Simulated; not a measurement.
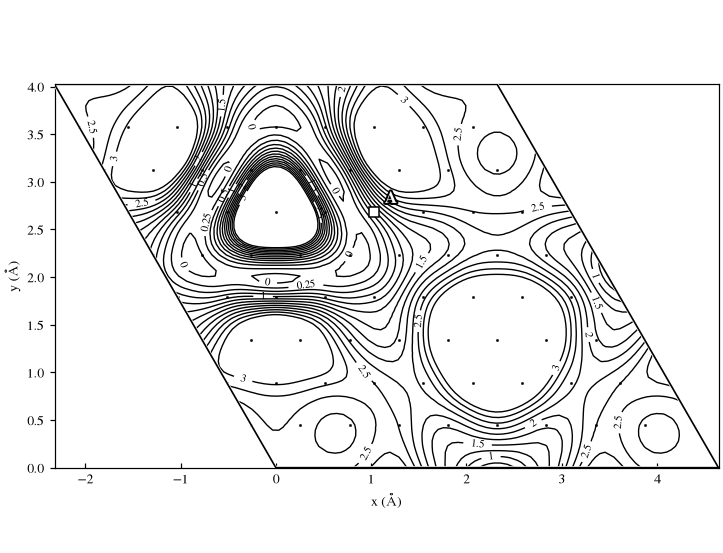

A bilayer of two InSb sheets of the honeycomb type, the upper one turned by 180 degrees about the normal (4 atoms in the cell). 
- The upper layer of a bilayer is slid over the lower one; relaxed at each slide: the heights of all atoms; the origin of the map has Sb4 above In1.
- Places are given modulo a cell vector. The map is drawn in real space over the plane of the slide.
- The grid has 9 × 9 points; 19 points were computed and 62 follow by symmetry.
- All energies are given in meV/Å² relative to the lowest grid point.
- Computed with DFT PBE+D3(BJ), scalar-relativistic, plane waves, PAW. Settings: cutoff 420 eV, k-mesh 6×6×1, gaussian smearing 0.05 eV, no spin polarisation.

In the figure: contour lines labelled in meV/Å² (none above 3), dots at the grid points, the outline of one cell of the plane, the point A. Between grid points the surface is interpolated.

> Is A at rest? If not, where is it pushed?

A, at (5/9, 6/9) of the cell vectors, is not a stationary point. The computed force is 0.12 eV/Å in the plane, pointing down and left in the picture (components −0.09 and −0.08 eV/Å, for the cell of 18.69 Å², or 6.7 meV/Å² for each Å).

PAW datasets: the set soft_1.

Time and hardware: the run behind this (4 atoms in its input) took 25 min of wall time on one thread of Arm Neoverse V2. Command: `dft run input.yaml --threads 1 --pin off --max-ram 3072MiB --backend cpu --events-out ev --progress --plain --runs-dir out`. The host was shared, so the time is rough. The program was a development build.
